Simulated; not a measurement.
A series of calculations on ThNCl

## 1. Relaxation

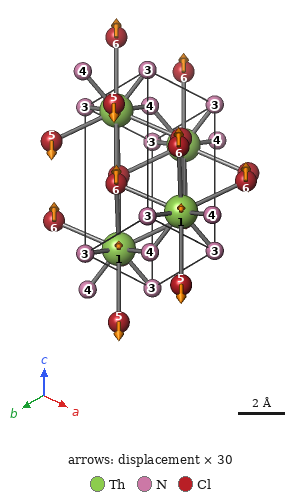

A relaxation of a crystal of ThNCl (built on the PbFCl type) (coarse preliminary run). The starting structure is drawn; orange arrows show the displacements (the part carried along by the change of the cell is left out), 30 times their true length.

A ball-and-stick model of the cell of the calculation, seen from a free direction.

Case: volume 21.188 Å^3/atom.

Level of theory: DFT PBE, scalar-relativistic, plane waves, PAW. (plane-wave cutoff 420 eV; k-point mesh 6 × 6 × 4; occupations gaussian; smearing width 0.05 eV; no spin polarisation; cell relaxed at fixed volume; force threshold 0.01 eV/Å; at most 40 steps)

### Which element moves most?

Chlorine: up to 0.034 Å, against 0.015 Å for thorium.

### What did the optimiser do to the structure, and how much energy did it gain?

The largest moves relative to the cell, 0.034 Å, are those of Cl atoms. By element the largest moves are Cl 0.034 Å, Th 0.015 Å. N stays in place. The drawn cell changes at constant volume: a = b 4.045 → 4.066 Å (+0.5 %), c 7.769 → 7.691 Å (−1.0 %). Among the contacts that change: Cl–Th 3.877 → 3.789 Å, Cl–Th 3.257 → 3.271 Å, N–Th 2.335 → 2.346 Å, Cl–Th 3.892 → 3.902 Å. The space group stays P4/nmm (No. 129). The energy falls by 0.8 meV per atom in 4 accepted moves (6 points after the start). The largest force component goes from 0.22 to under 0.0001 eV/Å. The pressure goes from −0.51 to −1.75 GPa. The line search rejected the trial step at point 1 of the run, counted from 0. At 1 point the geometry stayed and the basis and grid were re-selected for the new cell (energy shift of less than 0.05 meV per atom at most each time).

## 2. Relaxation

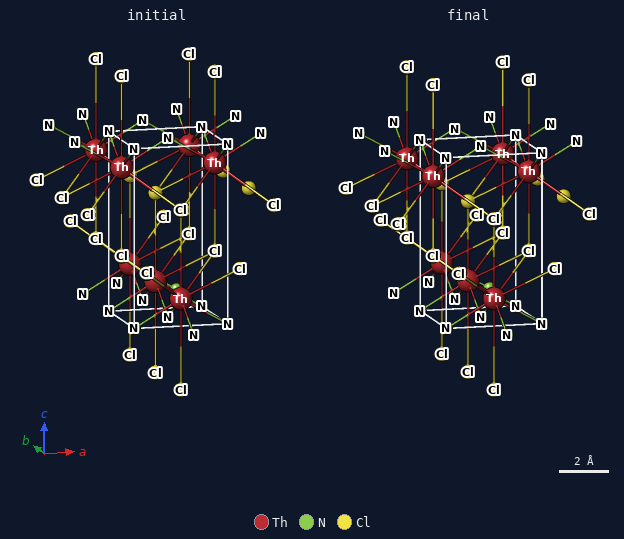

The structure of crystalline ThNCl (built on the PbFCl type) (coarse preliminary run) before (left) and after (right) a relaxation, at one scale.

Style: ball-and-stick. Shown: the cell of the calculation, repeated 1 × 2 × 1 with one cell outlined, slightly off an axis.

Case: volume 20.128 Å^3/atom.

Computed with an electronic-structure code, DFT PBE, scalar-relativistic, plane waves, PAW.

Input
```yaml
crystal:
  lattice:
    - [3.9967644921, 0.0, 0.0]
    - [0.0, 3.9967644921, 0.0]
    - [0.0, 0.0, 7.5603185157]
  atoms:
    - { symbol: Th, position: [0.5, 0.0, 0.1522374806] }
    - { symbol: Th, position: [0.0, 0.5, 0.8477625194] }
    - { symbol: "N", position: [0.0, 0.0, 0.0] }
    - { symbol: "N", position: [0.5, 0.5, 0.0] }
    - { symbol: Cl, position: [0.5, 0.0, 0.6449093166] }
    - { symbol: Cl, position: [0.0, 0.5, 0.3550906834] }
basis:
  ecutwfc: 420
  ecutrho_ratio: 4
kpoints:
  mp_grid: { grid: [6, 6, 4] }
hamiltonian:
  xc: pbe
scf:
  occupations: { method: gaussian, width: 0.05 }
output:
  forces: true
  stress: true
  eigenvalues: true
relax:
  f_tol: 0.04
  max_steps: 40
  cell: { stress_tol: 0.4, fix: [volume] }
```

Q: Summarise the run.

A: Over 4 accepted moves (6 points after the start) the energy falls by 0.122 eV per cell of the calculation. Largest force component: 1.1 eV/Å at the start, 0.028 eV/Å at the end. Pressure: 4.16 GPa at the start and −1.40 GPa at the end. The line search rejected the trial step at point 1 of the run, counted from 0. The SCF was repeated once at an unchanged geometry on a basis and grid sized afresh for the cell, which shifted the energy by 2.6 meV per cell of the calculation at most. The largest moves relative to the cell, 0.13 Å, are those of Cl5 and Cl6. Cl5 goes along −c. By element the largest moves are Cl 0.13 Å, Th 0.06 Å. N stays in place. The drawn cell changes at constant volume: a = b 3.997 → 4.099 Å (+2.6 %), c 7.560 → 7.187 Å (−4.9 %). Some distances before and after: Th1–Cl5 3.725 → 3.343 Å, Th1–Cl6 3.215 → 3.276 Å, Th1–N3 2.306 → 2.355 Å, Th1–Cl5 (another image) 3.836 → 3.844 Å. The space group stays P4/nmm (No. 129).

## 3. A change

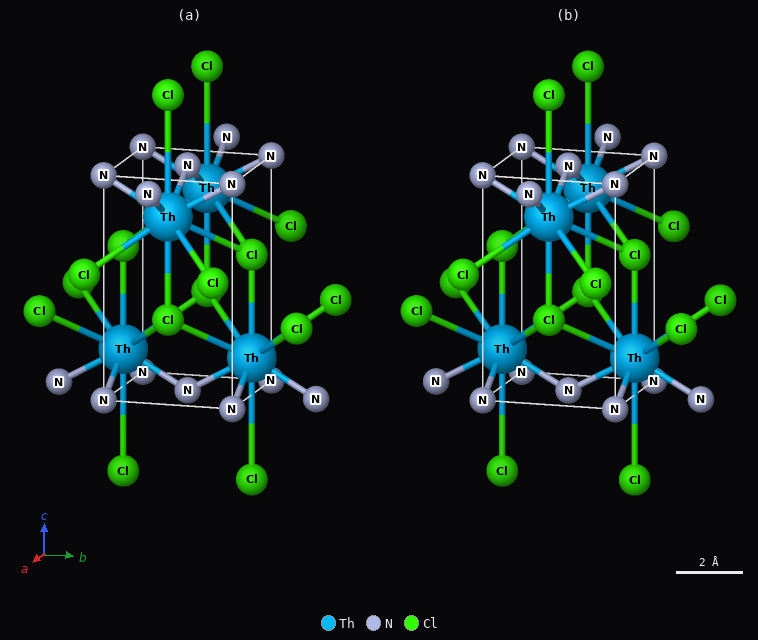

Left: solid ThNCl (built on the PbFCl type). Right: the same structure after one change, at the same scale. A ball-and-stick model of the cell of the calculation, seen slightly off an axis.

Level of theory: DFT r2SCAN, scalar-relativistic, plane waves, PAW. (plane-wave cutoff 500 eV; k-point mesh 6 × 6 × 4; occupations gaussian; smearing width 0.05 eV; no spin polarisation)

Question: What distinguishes the right structure from the left one?

Answer: The cell is strained by +3.0 % along b and none across it (volume +3.0 %), the atoms keeping their fractional coordinates. No relaxation follows.

Question: And its effect?

Answer: It costs 10.9 meV per atom. The pressure goes from 0.0 to −3.6 GPa. The principal stresses (compression positive) are −2.4 GPa along a, −2.6 GPa along c, −5.8 GPa along b. The largest forces, 0.46 eV/Å, act on 2 Th atoms of the calculation's cell. Among the bonded contacts that change: N–Th 2.347 → 2.347 to 2.401 Å, Cl–Th 3.253 → 3.292 Å. The space group (tolerance 0.01 Å) goes from P4/nmm (No. 129) to Pmmn (No. 59).

Wall times with 6 atoms in the input: r2SCAN single point, 5.1 s; PBE fixed-volume relaxation (2 runs), 19 to 21 s each; r2SCAN elastic-constant run, 2.3 min. They ran on 8 threads (processor not recorded). The times give a sense of scale, and aren't a controlled comparison. The program was a development build.
